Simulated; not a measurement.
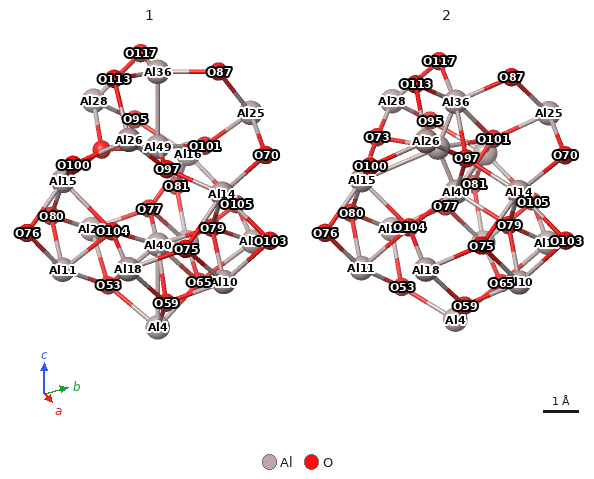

Two geometries of a defect cell of composition Al$_{49}$O$_{72}$ (cell charge +1), drawn at one scale. One is the start of a relaxation, the other its converged end. Style: ball-and-stick. Shown: the atoms within 4.2 Å of the atom that moves most (axes of the cell of the calculation (origin shifted)), slightly off an axis.

Level of theory: DFT, PBEsol, PAW, plane waves. Set-up: plane-wave cutoff 420 eV; k-point mesh 1 × 1 × 1; mesh shifted by (0.25, 0.25, 0.25); no spin polarisation; atoms relaxed in a fixed cell; force threshold 0.03 eV/Å; at most 80 steps.

> Which geometry has the lower energy?

Structure 1 is the relaxed one. The energy falls by 36.271 eV per cell of the calculation in 16 geometry steps. The largest force component goes from 40 to 0.025 eV/Å. The largest move is that of an Al atom, 1.57 Å along −c. Largest moves by element: Al 1.57 Å, O 0.77 Å. The cell stays as it was. Some distances before and after: Al–Al 1.447 → 2.913 Å, Al–O 3.436 → 2.044 Å, Al–O 3.407 → 2.044 Å, Al–Al 3.808 → 2.465 Å. New near contacts form, among them: Al–O (3.41 → 2.04 Å), Al–O (3.42 → 2.04 Å), Al–O (3.44 → 2.04 Å). Near contacts open, among them: Al–O (1.97 → 3.19 Å), Al–O (1.98 → 3.19 Å). Bond angles that change, for instance: Al–Al–O 135.3° → 93.8°, Al–O–Al 170.2° → 132.0°, Al–O–Al 75.0° → 112.7°. Cost: 18 s on 1 × NVIDIA GB200 with 8 threads of Arm Neoverse-V2, peak memory 1.9 GiB.

Limits of the set-up: the cell is charged, on a uniform background, and energies carry no finite-size correction.
